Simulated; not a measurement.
Bi2Se3: geometry relaxation (part 3 of 3)

The same run, continued: Bi2Se3 (slab, 10 atoms in the cell); DFT PBE+D3(BJ), scalar-relativistic, plane waves, PAW, no spin polarisation; cutoff 420 eV, 9×9×1 k-mesh, Gaussian smearing of 0.05 eV. It belongs to a series of runs on one base structure; here: (0 0 1) slab, atoms relaxed.

Geometry of the input (Å; fractional positions):
```
4.1436  0.0000  0.0000
-2.0718  3.5885  0.0000
0.0000  0.0000  31.4820
Se 0.0000  0.0000  0.2382
Bi 0.3333  0.6667  0.2882
Se 0.6667  0.3333  0.3492
Bi 0.0000  0.0000  0.4103
Se 0.3333  0.6667  0.4602
Se 0.6667  0.3333  0.5398
Bi 0.0000  0.0000  0.5897
Se 0.3333  0.6667  0.6508
Bi 0.6667  0.3333  0.7118
Se 0.0000  0.0000  0.7618
```

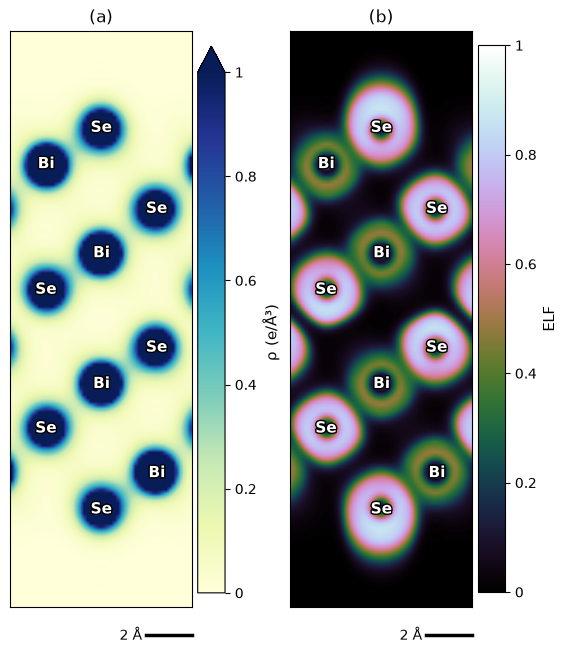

Fig. 1: (a) valence pseudo-density; (b) ELF on the (110) plane of the calculation cell, a cut from vacuum to vacuum. The section cuts through Se and Bi sites. Bi–Se (2.86 Å): ρ at the midpoint is about 0.33 e/Å³; the ELF peaks at about 0.80 in the valence shell of Se, 0.9 Å from its nucleus, and drops to about 0.35 between the two atoms. Bi–Se (3.07 Å): ρ is about 0.22 e/Å³ halfway; the ELF peaks at about 0.80 in the valence shell of Se, 0.8 Å from its nucleus, and drops to about 0.30 between the two atoms. The density dies away to nearly zero in the vacuum. The strong features right at Bi lie inside the PAW spheres (semicore, d or f shells) and say nothing about bonding. The plotted fields are those of the smooth pseudo-waves, so they aren't physical inside the PAW spheres.

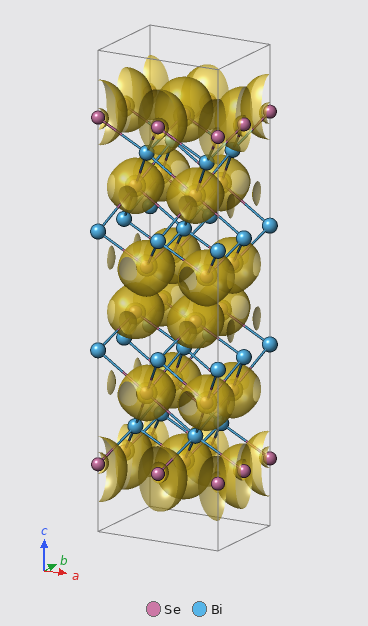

Fig. 2: Isosurface of the ELF at 0.6 (yellow), seen slightly off an axis. Only the valence region is drawn (cores and ρ < 0.01 e/Å³ removed). Sticks mark near contacts. Counts are for one cell; the picture repeats the cell along the surface.  Values along some short contacts: Bi–Se (2.86 Å): the ELF peaks at about 0.80 in the valence shell of Se, 0.9 Å from its nucleus, and drops to about 0.35 between the two atoms. Bi–Se (3.07 Å): the ELF peaks at about 0.80 in the valence shell of Se, 0.8 Å from its nucleus, and drops to about 0.30 between the two atoms.

## Results in brief

```json
{"quantity": "outcome", "value": "converged"}
{"quantity": "electrons treated", "value": "156"}
{"quantity": "free energy", "value": "−82408.0640 eV"}
{"quantity": "vacuum level above the Fermi level, top face", "value": "5.37 eV"}
{"quantity": "vacuum level above the Fermi level, bottom face", "value": "5.37 eV"}
{"quantity": "Fermi energy", "value": "3.390 eV"}
{"quantity": "gap on the k-point mesh", "value": "0.51 eV"}
{"quantity": "final volume", "value": "468.11 Å³"}
{"quantity": "vacuum level above the Fermi level (upper face)", "value": "5.37 eV"}
{"quantity": "largest force (length of the vector) at the end", "value": "0.001 eV/Å"}
{"quantity": "hardware", "value": "8 threads of Intel Xeon (Granite Rapids), 64 GiB of memory available, shared host"}
{"quantity": "wall time", "value": "31 s (CPU time 3.4 min)"}
{"quantity": "peak memory", "value": "2.1 GiB"}
```

## Notes

Spin–orbit coupling is left out, which matters for Bi.
